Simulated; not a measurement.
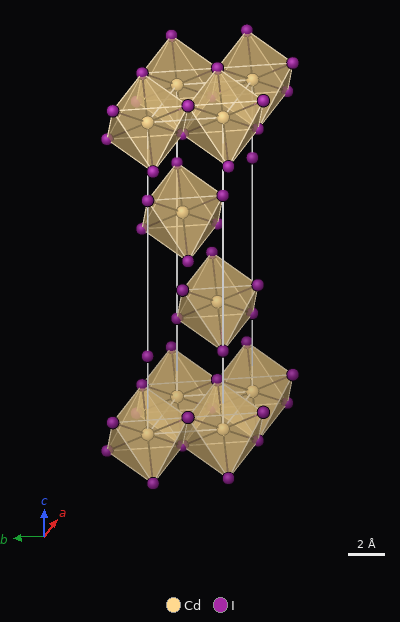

Fig. 1: The structure as given in the input (polyhedral view of the cell 3 times as large as that of the calculation, set on its symmetry axes, seen at an oblique angle; polyhedra are completed across the faces of the cell).

Wannier-function calculation of CdI2

- system: CdI2 (3 atoms in the cell)
- method: DFT, PBE, plane waves, PAW

The structure was built on a prototype by a generator. The geometry comes from this level: r2scan-rvv10.

The input:
```yaml
crystal:
  lattice:
    - [2.125272424, 1.2270266061, 6.8929662447]
    - [-2.125272424, 1.2270266061, 6.8929662447]
    - [0.0, -2.4540532122, 6.8929662447]
  atoms:
    - { symbol: Cd, position: [0.0, 0.0, 0.0] }
    - { symbol: I, position: [0.2503362987, 0.2503362987, 0.2503362987] }
    - { symbol: I, position: [0.7496637013, 0.7496637013, 0.7496637013] }
kpoints:
  mp_grid: { grid: [6, 6, 6] }
  band_path:
    path:
      - [[0.0, 0.0, 0.0], [0.5, 0.5, 0.5], [0.8122079597841, 0.1877920402159, 0.5]]
      - [[0.5, -0.1877920402159, 0.1877920402159], [0.5, -2.274888587983e-17, -1.297588260512e-16], [0.0, 0.0, 0.0], [0.343896020108, -0.343896020108, 2.668719261218e-18]]
      - [[0.656103979892, 5.930037779943e-18, 0.343896020108], [0.5, 3.98285584095e-17, 0.5], [0.0, 0.0, 0.0]]
    npoints: 10
hamiltonian:
  xc: pbe
scf:
  occupations: { method: fixed }
  n_extra_bands: 6
output:
  forces: false
  stress: false
  eigenvalues: true
  wannier:
    kmesh: [4, 4, 4]
    projections: []
    minimise: true
    write_hr: true
    conv_tol: 1.0e-08
    max_iter: 1000
```

Run on 4 threads of Arm Neoverse V2, 24 GiB of memory available, shared host.

Command:
```bash
dft run input.yaml --threads 4 --pin off --max-ram 3686MiB --backend cpu --events-out ev --progress --plain --runs-dir out
```

What the program printed:
```
Error: invalid value for `output.wannier.projections`: must list at least one trial orbital
```

What the run reported:

```json
{"quantity": "outcome", "value": "refused by the program"}
{"quantity": "space group (tolerance 0.01 Å)", "value": "R-3m (166)"}
```

Diagnosis:

Some settings of this run were drawn to be unusual or wrong. The program refused the input: “invalid value for `output.wannier.projections`: must list at least one trial orbital”

Cost: the run behind this (3 atoms in its input) lasted 0.05 s of wall time on 4 threads of Arm Neoverse V2. The machine was shared with other jobs. The program was a development build.
